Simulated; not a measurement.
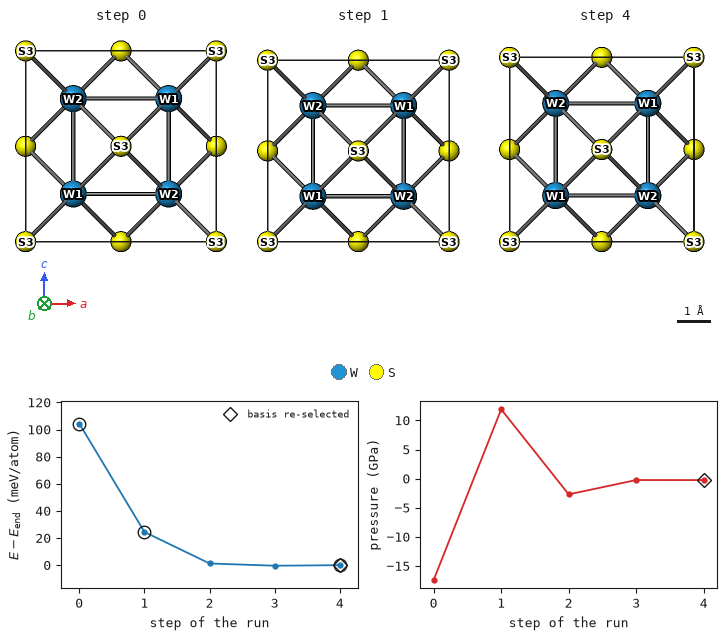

Frames of a relaxation of crystalline W$_{2}$S (built on the fluorite_225 type) (coarse preliminary run), marked on the history of the run. Style: ball-and-stick. Shown: the conventional cell (4 times the calculation's cell), along the b axis. Lengths and directions refer to the drawn axes.

Case: fluorite type (Fm-3m, No. 225).

Method: DFT PBE, scalar-relativistic, plane waves, PAW. (plane-wave cutoff 420 eV; k-point mesh 6 × 6 × 6; occupations gaussian; smearing width 0.1 eV; no spin polarisation; cell and atoms relaxed; force threshold 0.04 eV/Å; at most 70 steps)

**What happens along the run?**

Over 3 accepted moves (4 points after the start) the energy falls by 104 meV per atom. All forces vanish by symmetry, so only the cell relaxes. Pressure: −17.39 GPa at the start and −0.24 GPa at the end. At 1 point the geometry stayed and the basis and grid were re-selected for the new cell (energy shift of 0.4 meV per atom at most each time). The atoms keep their places relative to the cell (all moves are under 0.005 Å). The drawn cell changes as follows: a = b = c 5.923 → 5.724 Å (−3.4 %); the volume changes by −9.8 %. Near-neighbour distances that change, for instance: W1–W2 2.962 → 2.862 Å, W1–S3 2.565 → 2.479 Å. The space group stays Fm-3m (No. 225). Cost: 6.6 s on 1 thread of Arm Neoverse V1, with other jobs on the host, peak memory 0.31 GiB. Energy changes below include the shifts from bases selected anew. From step 0 to 1: volume −13.9 %, energy −80.0 meV per atom. From step 1 to 4: volume +4.8 %, energy −24.5 meV per atom.
